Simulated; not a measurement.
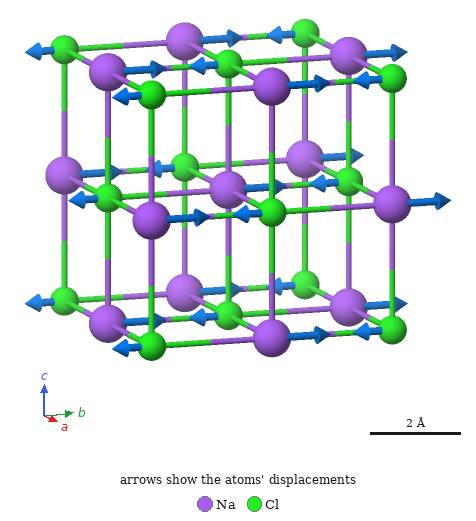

The lowest optical mode of a crystal of NaCl (a generated structure), space group Fm-3m (No. 225), at the zone centre. The blue arrows are the displacements of the atoms (eigenvector over the root of the mass), of arbitrary overall length and sign. The picture is a ball-and-stick view of the conventional cell (4 times the calculation's cell), seen slightly off an axis. Lengths and directions refer to the drawn axes.

All numbers below come from an electronic-structure code, DFT PBE, scalar-relativistic, plane waves, PAW. Set-up: plane-wave cutoff 420 eV; k-point mesh 8 × 8 × 8; occupations fixed; no spin polarisation.

Frequencies are those without the non-analytic (LO–TO) term.

> Is this crystal at a minimum with respect to the drawn distortion?

Yes: this softest mode has a real frequency, and so have all others here. That speaks for this wave vector alone: the rest of the zone isn't judged here. This is the T₁u mode (triply degenerate; one member of the set is drawn) at 151 cm⁻¹, the only optical level, infrared-active by symmetry. The Na sublattice moves against the Cl sublattice, along b; it stretches short Cl–Na bonds (2.85 Å); the kinetic energy is shared as Na 61 %, Cl 39 %. Its infrared intensity is 6.1 (D/Å)²/amu for the set. The value is the transverse one; the longitudinal partner lies at 246 cm⁻¹.

Cost: the PBE phonon run behind this needed 4.1 min of wall time on one thread of Arm Neoverse V1, with a peak memory of 0.8 GiB. Command: `dft run input.yaml --threads 1 --pin off --max-ram 2048MiB --backend cpu --events-out ev --progress --plain --runs-dir out`. The host was shared, so the time is rough. The program was a development build.
